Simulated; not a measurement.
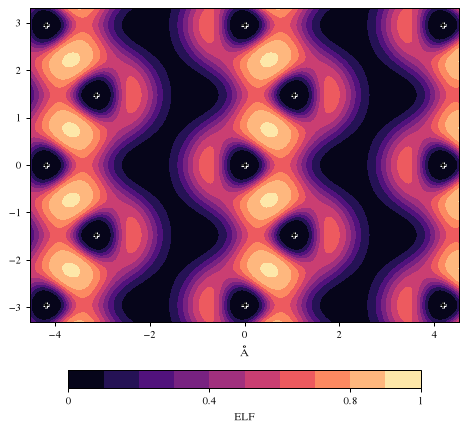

The ELF on a plane through atoms (crosses mark nuclei in the plane).

The calculation used DFT, revPBE, plane waves (420 eV) with PAW, scalar-relativistic.

Candidates:
A. B, a = 4.18 Å, b = 4.18 Å, c = 4.18 Å, α = 90.00°, β = 90.00°, γ = 90.00°. Space group Fd-3m; set up as B, diamond; a generated structure, not necessarily the stable one; changed on purpose from its base cell (volume × 1.08); computed pressure about −12 GPa in this cell.
B. Ir, a = 2.58 Å, b = 2.58 Å, c = 2.58 Å, α = 90.00°, β = 90.00°, γ = 90.00°. Space group Pm-3m; set up as Ir, simple cubic; a generated structure, not necessarily the stable one; a base cell at its own volume; computed without spin polarisation.
C. Cr, a = 2.43 Å, b = 2.43 Å, c = 4.36 Å, α = 90.00°, β = 90.00°, γ = 120.00°. Space group P6₃/mmc; set up as Cr, hcp; a generated structure, not necessarily the stable one; changed on purpose from its base cell (volume × 0.92); computed pressure about 22 GPa in this cell; the program warned that a starting moment wasn't kept; spin-polarised, but the moments vanished.

Q: Which system is this?

A: Candidate A: B on the (011) plane of the conventional cell, which holds B. B–B (1.81 Å): the ELF peaks at about 0.90 between the atoms.

Timing: 3 timed runs behind this (revPBE equation of state) took 0.93 to 8.5 s of wall time each, on 2 threads of Arm Neoverse V1 or Arm Neoverse V2. The hosts were shared, and the program was a development build.
